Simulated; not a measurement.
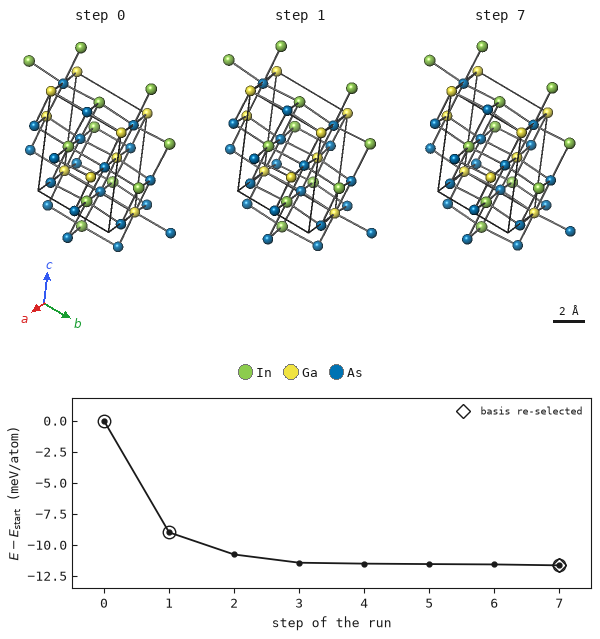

Frames of a relaxation of crystalline InGaAs$_{2}$ (built on the MgZrN2-141 type type), marked on the history of the run. The picture is a ball-and-stick view of the cell of the calculation, reduced to other axes, seen slightly off an axis. Lengths and directions refer to the drawn axes.

Case: shaken.

These are results of DFT, PBEsol, plane waves, PAW, not measurements.

Input
```yaml
crystal:
  lattice:
    - [-2.7456285555, 2.7627526127, 5.5081175496]
    - [2.7490807798, -2.6879096562, 5.4722849447]
    - [2.7372103415, 2.6794914421, -5.4705521962]
  atoms:
    - { symbol: In, position: [0.4969101889, 0.4939111998, -0.0015021686] }
    - { symbol: In, position: [0.2523081558, 0.7528688651, 0.5071135697] }
    - { symbol: Ga, position: [0.7522610744, 0.2499206307, 0.5035114851] }
    - { symbol: Ga, position: [-0.0157265484, -0.0077119231, -0.0102839637] }
    - { symbol: As, position: [0.5107583778, 0.0069339604, 0.4969119533] }
    - { symbol: As, position: [0.2368250259, 0.2334997883, -0.0180073922] }
    - { symbol: As, position: [0.9905767985, 0.4821901535, 0.488033121] }
    - { symbol: As, position: [0.7660828134, 0.769589361, 0.0071767672] }
kpoints:
  mp_grid: { grid: [4, 4, 4] }
hamiltonian:
  xc: pbesol
scf:
  occupations: { method: fermi_dirac, width: 0.05 }
relax:
  f_tol: 0.01
  cell: {}
  max_steps: 120
```

Run as
```bash
dft run input.yaml --threads 4 --pin off --max-ram 4608MiB --backend cpu --events-out ev --progress --plain --runs-dir out
```

Describe the path.

The atom that moves furthest relative to the cell is As6 (0.13 Å roughly along [1 0 3]). Largest moves by element: As 0.13 Å, Ga 0.09 Å, In 0.04 Å. The volume changes by +1.5 %, with a 5.442 → 5.466 Å (+0.4 %), b 5.486 → 5.466 Å (−0.4 %), c 6.678 → 6.776 Å (+1.5 %), α 114.1° → 113.8°, β 113.3° → 113.8°, γ 90.2° → 90.0°. Among the contacts that change: In1–As6 2.768 → 2.968 Å, Ga4–As6 2.754 → 2.599 Å, In2–As7 2.820 → 2.967 Å, In2–As5 2.870 → 2.967 Å. Among the angles between lasting bonds that change: Ga4–As7–Ga4 178.3° → 172.3°, As7–Ga4–As7 178.3° → 172.3°, In2–As7–Ga4 91.4° → 86.2°. The space group (tolerance 0.01 Å) goes from P1 (No. 1) to I4_1/amd (No. 141). The energy falls by 11.6 meV per atom in 6 accepted moves (7 points after the start). The largest force component goes from 0.5 to 0.0018 eV/Å. Pressure: 1.33 GPa at the start and 0.01 GPa at the end. At 1 point the geometry stayed and the basis and grid were re-selected for the new cell (energy shift of 0.1 meV per atom at most each time). Cost: 60 s on 4 threads of Arm Neoverse V2 (shared host), peak memory 0.72 GiB. Energy changes below include the shifts from bases selected anew. From step 0 to 1: As6 moves most (0.13 Å), volume +2.7 %, energy −9.0 meV per atom. From step 1 to 7: As7 moves most (0.07 Å), volume −1.2 %, energy −2.7 meV per atom.

```json
{"step": "0", "E − E(0), meV/atom": "0.00", "largest force component, eV/Å": "0.4960", "pressure, GPa": "1.33", "volume, Å³/atom": "20.490", "note": ""}
{"step": "1", "E − E(0), meV/atom": "-8.99", "largest force component, eV/Å": "0.1649", "pressure, GPa": "-0.82", "volume, Å³/atom": "21.052", "note": ""}
{"step": "2", "E − E(0), meV/atom": "-10.77", "largest force component, eV/Å": "0.0871", "pressure, GPa": "-0.01", "volume, Å³/atom": "20.807", "note": ""}
{"step": "3", "E − E(0), meV/atom": "-11.43", "largest force component, eV/Å": "0.0121", "pressure, GPa": "-0.03", "volume, Å³/atom": "20.798", "note": ""}
{"step": "4", "E − E(0), meV/atom": "-11.50", "largest force component, eV/Å": "0.0115", "pressure, GPa": "-0.02", "volume, Å³/atom": "20.795", "note": ""}
{"step": "5", "E − E(0), meV/atom": "-11.54", "largest force component, eV/Å": "0.0087", "pressure, GPa": "-0.01", "volume, Å³/atom": "20.791", "note": ""}
{"step": "6", "E − E(0), meV/atom": "-11.57", "largest force component, eV/Å": "0.0019", "pressure, GPa": "0.01", "volume, Å³/atom": "20.790", "note": ""}
{"step": "7", "E − E(0), meV/atom": "-11.64", "largest force component, eV/Å": "0.0018", "pressure, GPa": "0.01", "volume, Å³/atom": "20.790", "note": "same geometry, new basis"}
```
